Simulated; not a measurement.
Input file:

```
crystal:
  lattice:
    - [3.294106, 0.0, 0.0]
    - [0.0, 3.294106, 0.0]
    - [0.0, 0.0, 9.3975081]
  atoms:
    - { symbol: In, position: [0.0, 0.0, 0.0] }
    - { symbol: Ga, position: [0.5, 0.5, 0.264055] }
    - { symbol: Ga, position: [0.0, 0.0, 0.5] }
    - { symbol: Ga, position: [0.5, 0.5, 0.735945] }
    - { symbol: "N", position: [0.5, 0.0, 0.147425] }
    - { symbol: "N", position: [0.0, 0.5, 0.382153] }
    - { symbol: "N", position: [0.5, 0.0, 0.617847] }
    - { symbol: "N", position: [0.0, 0.5, 0.852575] }
basis:
  ecutwfc: 420
kpoints:
  mp_grid: { grid: [8, 8, 4] }
hamiltonian:
  xc: pbe
scf:
  occupations: { method: fixed }
output:
  forces: true
  stress: true
  eigenvalues: true
  write_density: true
  write_potential: true
  elf: true
  volumetric_format: npy
relax:
  adjacent_minimum: "off"
  f_tol: 0.001
  max_steps: 60
  cell: { stress_tol: 0.01 }
```

Command:

```sh
dft run input.yaml --threads 4 --pin off --max-ram 8192MiB --backend cpu --events-out ev --progress --plain --runs-dir out
```

Below, planes, directions and counts refer to the conventional cell (a = 3.29 Å, b = 3.29 Å, c = 9.40 Å, α = 90.00°, β = 90.00°, γ = 90.00°).

Space group P-4m2; a structure generated by program, which may or may not match a known phase.

The calculation used DFT PBE, scalar-relativistic, plane waves, PAW.

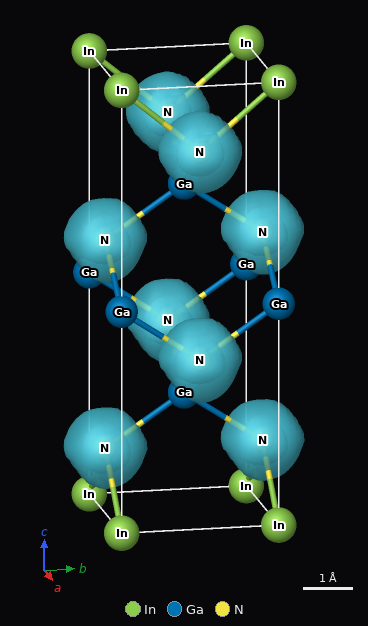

InGa₃N₄. Isosurface of the electron localisation function at 0.75 (cyan), seen slightly off an axis. Core shells and regions of very low density are left out. Sticks mark near contacts.

In a PAW calculation such maps are meaningful between the atoms, not at the nuclei.

Question: Describe the localisation domains.

Answer: The surface consists of four regions wrapped around N (the valence shell of each), counted in one cell of 8 atoms. Regions shared between cells count once. Along the contacts the grid gives the following. Ga–N (1.98 Å): the ELF peaks at about 0.85 in the valence shell of N, 0.7 Å from its nucleus, and is about 0.45 at the midpoint. In–N (2.15 Å): the ELF peaks at about 0.85 in the valence shell of N, 0.7 Å from its nucleus, and is about 0.25 at the midpoint (no shared electron pair shows on this line).

Time and hardware: the PBE cell relaxation behind this (8 atoms in its input) took 8.4 s of wall time on 4 threads of Intel Xeon 6975P-C (Granite Rapids), with a peak memory of 0.55 GiB. The host was shared, so the time is rough. The program was a development build.
